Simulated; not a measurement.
Pt (P6_3/mmc, No. 194): coordinates from a relaxation with DFT PBEsol, scalar-relativistic, plane waves, PAW; the starting structure was generated, so it need not be a known form of this composition.

```cif
data_structure
_symmetry_space_group_name_H-M 'P6_3/mmc'
_symmetry_Int_Tables_number 194
_cell_length_a 2.7252
_cell_length_b 2.7252
_cell_length_c 4.7066
_cell_angle_alpha 90.000
_cell_angle_beta 90.000
_cell_angle_gamma 120.000
_cell_volume 30.27
loop_
_atom_site_label
_atom_site_type_symbol
_atom_site_symmetry_multiplicity
_atom_site_Wyckoff_symbol
_atom_site_fract_x
_atom_site_fract_y
_atom_site_fract_z
_atom_site_occupancy
Pt1 Pt 2 d 0.33333 0.66667 0.75000 1
```

Q: What will a HAADF-like image along [001] show? The image is simulated as a sum over atoms of Z^1.7, blurred by a 1.00 Å probe (no channelling). The probe carries 25 % of its weight in a tail 2.5 times as wide. The display is stretched by a gamma of 0.8; percentages refer to the linear signal. Shot noise was added.

A: The columns repeat on a hexagonal net with a repeat of 2.73 Å (plane group p6mm). All columns are alike (Pt). The shortest distance between visible columns is 1.57 Å in projection. Along the beam the structure repeats every 4.71 Å (by the cell; the image doesn't show it).

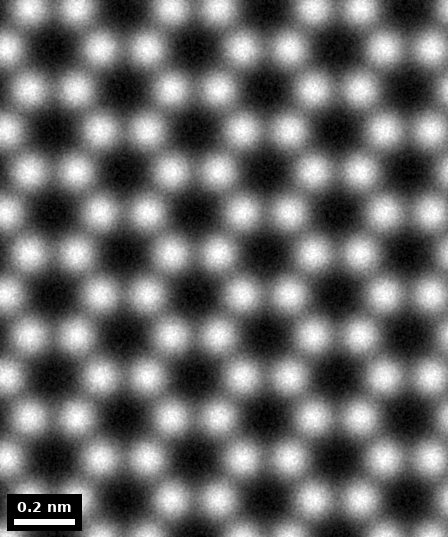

The simulated image.

The PBEsol cell relaxation behind this (2 atoms in its input) needed 47 s of wall time on one thread of Arm Neoverse V1, with a peak memory of 0.4 GiB. Launch command: `dft run input.yaml --threads 1 --pin off --max-ram 2560MiB --backend cpu --events-out ev --progress --plain --runs-dir out`. The host was shared with other jobs. The program was a development build.
